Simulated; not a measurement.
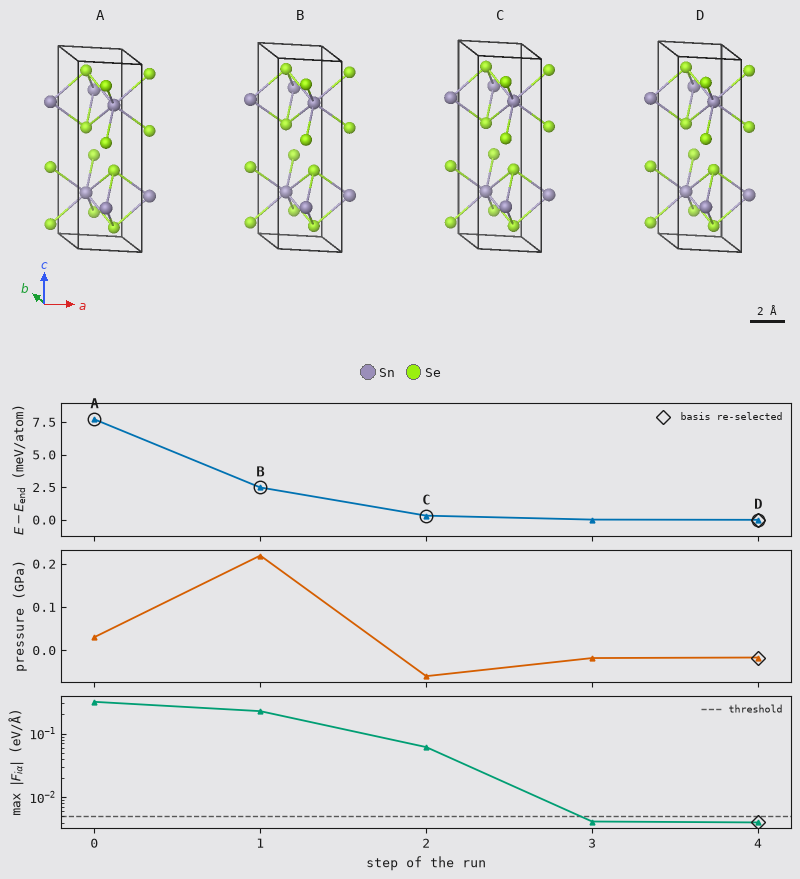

Frames of a relaxation of a crystal of SnSe$_{2}$ (built on the 2H (MoS2) bulk type), marked on the history of the run. The picture is a ball-and-stick view of the cell of the calculation, seen slightly off an axis.

These are results of DFT, r2SCAN+rVV10, plane waves, PAW, not measurements. Settings: plane-wave cutoff 500 eV; k-point mesh 12 × 12 × 2; occupations fermi dirac; smearing width 0.02 eV; no spin polarisation; cell and atoms relaxed; force threshold 0.005 eV/Å.

What happens along the run?

Answer. After 3 accepted moves (4 points after the start) the energy has fallen by 7.7 meV per atom. Largest force component: 0.32 eV/Å at the start, 0.004 eV/Å at the end. The pressure goes from 0.03 to −0.02 GPa. At 1 point the geometry stayed and the basis and grid were re-selected for the new cell (energy shift of less than 0.05 meV per atom at most each time). The largest moves relative to the cell, 0.068 Å, are those of Se atoms. Sn stays in place. The volume changes by +1.4 %, with a = b 3.836 → 3.816 Å (−0.5 %), c 11.461 → 11.746 Å (+2.5 %). Among the contacts that change: Se–Sn 2.819 → 2.795 Å. The space group stays P6_3/mmc (No. 194). The run took 59 s on 2 threads of AMD EPYC 7R13 Processor (Zen 3), on a shared host, peak memory 1.2 GiB. Energy changes below include the shifts from bases selected anew. From step 0 to 1: Se atoms move most (0.08 Å), volume +1.8 %, energy −5.2 meV per atom. From step 1 to 2: volume −0.4 %, energy −2.2 meV per atom. From step 2 to 4: energy −0.3 meV per atom.

| step | E − E(0), meV/atom | largest force component, eV/Å | pressure, GPa | volume, Å³/atom | note |
| --- | --- | --- | --- | --- | --- |
| 0 | 0.00 | 0.3158 | 0.03 | 24.341 |  |
| 1 | -5.23 | 0.2254 | 0.22 | 24.770 |  |
| 2 | -7.39 | 0.0614 | -0.06 | 24.659 |  |
| 3 | -7.69 | 0.0042 | -0.02 | 24.684 |  |
| 4 | -7.71 | 0.0040 | -0.02 | 24.684 | same geometry, new basis |
